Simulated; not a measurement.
Li (10 atoms in the cell), run with an electronic-structure code.

```
crystal:
  lattice:
    - [7.6193009447, -2.6498232239, 0.0]
    - [7.6193009447, 2.6498232239, 0.0]
    - [0.0, 0.0, 5.0089622022]
  atoms:
    - { symbol: Li, position: [0.9348198966, 0.2651824484, 0.25] }
    - { symbol: Li, position: [0.0651801034, 0.7348175516, 0.75] }
    - { symbol: Li, position: [0.2651824484, 0.9348198966, 0.75] }
    - { symbol: Li, position: [0.7348175516, 0.0651801034, 0.25] }
    - { symbol: Li, position: [0.334844091, 0.665155909, 0.25] }
    - { symbol: Li, position: [0.665155909, 0.334844091, 0.75] }
    - { symbol: Li, position: [0.5348821437, 0.8650629616, 0.25] }
    - { symbol: Li, position: [0.4651178563, 0.1349370384, 0.75] }
    - { symbol: Li, position: [0.8650629616, 0.5348821437, 0.75] }
    - { symbol: Li, position: [0.1349370384, 0.4651178563, 0.25] }
basis:
  ecutwfc: 420
kpoints:
  mp_grid: { grid: [8, 8, 8] }
hamiltonian:
  xc: pbe
scf:
  occupations: { method: gaussian, width: 0.1 }
  mixing: { algorithm: broyden, beta: 0.95, ndim: 1, preconditioner: none }
  max_iter: 75
output:
  forces: true
  eigenvalues: true
  stress: true
```

Launched with:
```bash
dft run input.yaml --threads 1 --pin off --max-ram 2560MiB --backend cpu --events-out ev --progress --plain --runs-dir out
```

**Will this run converge, and how?**

The run converged; it took 4 iterations. The residual comes down, with one marked jump up, by a factor of about 15, at step 3. The input holds an odd setting (mixing far too strong). The SCF closed; whether the result suffers isn't judged here.

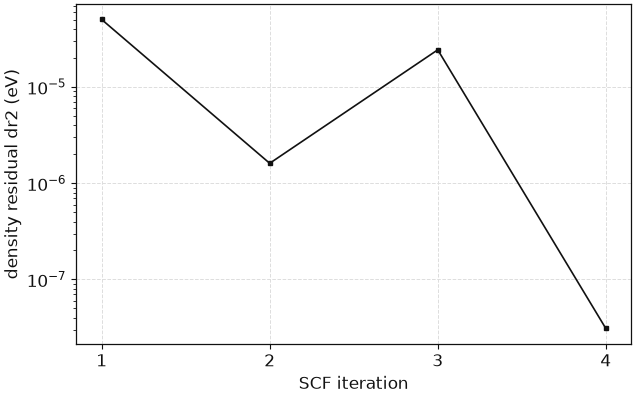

SCF iterations of a calculation: density residual dr2. The starting density is a sum of atomic densities corrected by a trained network, so the first residual is already small.

The run behind this (10 atoms in its input) took 23 s (wall time) on one thread of Arm Neoverse V2, with a peak memory of 0.62 GiB. The host was shared with other jobs. The program was a development build.
